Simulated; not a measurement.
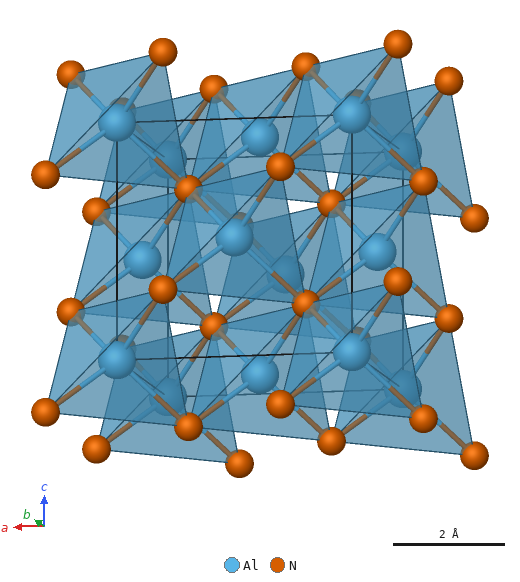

This is a crystal of AlN (built on the zincblende type) at its r2SCAN-relaxed geometry. A polyhedral model of the conventional cell (4 times the calculation's cell), seen from a free direction. Lengths and directions refer to the drawn axes.

The calculation used DFT, HSE06, plane waves, PAW. Set-up: plane-wave cutoff 420 eV; k-point mesh 8 × 8 × 8; occupations fixed; no spin polarisation.

Change: All lengths are scaled by −4.0 % (volume −11.5 %). The atoms were relaxed with r2SCAN under that strain, and this is a single point on that geometry.

What is the effect?

Answer. The energy rises by 105 meV per atom. Pressure: −0.6 GPa before, 31.7 GPa after. All forces vanish by symmetry. Among the bonded contacts that change: Al–N 1.892 → 1.816 Å. The space group stays F-43m (No. 216).

Drawn alike, the variant:

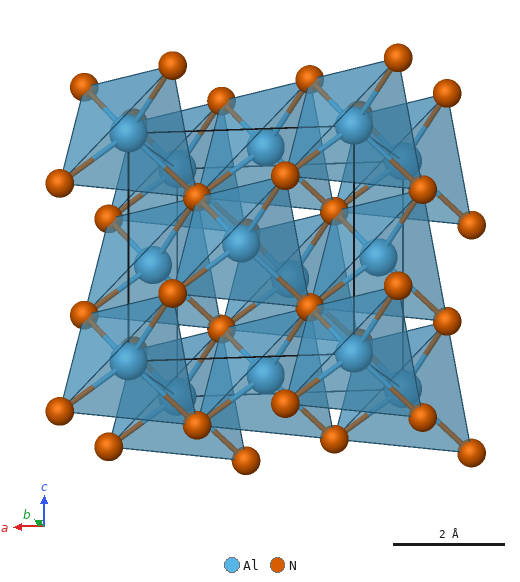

Run times: of two timed runs behind this (HSE06 single point; inputs of 2 atoms), the shorter took 14 s of wall time and the longer 17 s, on one NVIDIA H100 GPU, with 2 threads of AMD EPYC 7R13 (Zen 3). The hosts were shared with other jobs. The program was a development build.
